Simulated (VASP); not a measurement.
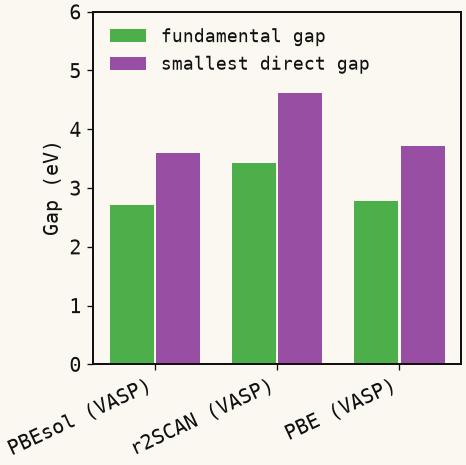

Gaps of MgS, space group Fm-3m (No. 225), 2 atoms in the cell, rocksalt type, at several levels of theory on one cell (VASP, plane waves and PAW; edges over the mesh and the special points).

Q: How does the gap depend on the level, and does its kind change?

A: In rising order: PBEsol (VASP) 2.70 eV, PBE (VASP) 2.78 eV and r2SCAN (VASP) 3.43 eV. It is indirect at every level.

Timing: 3 timed runs behind this (inputs of 2 atoms) took 12 to 45 s of wall time each, on one MPI rank of Intel Xeon Platinum 8488C. The hosts were shared with other jobs.
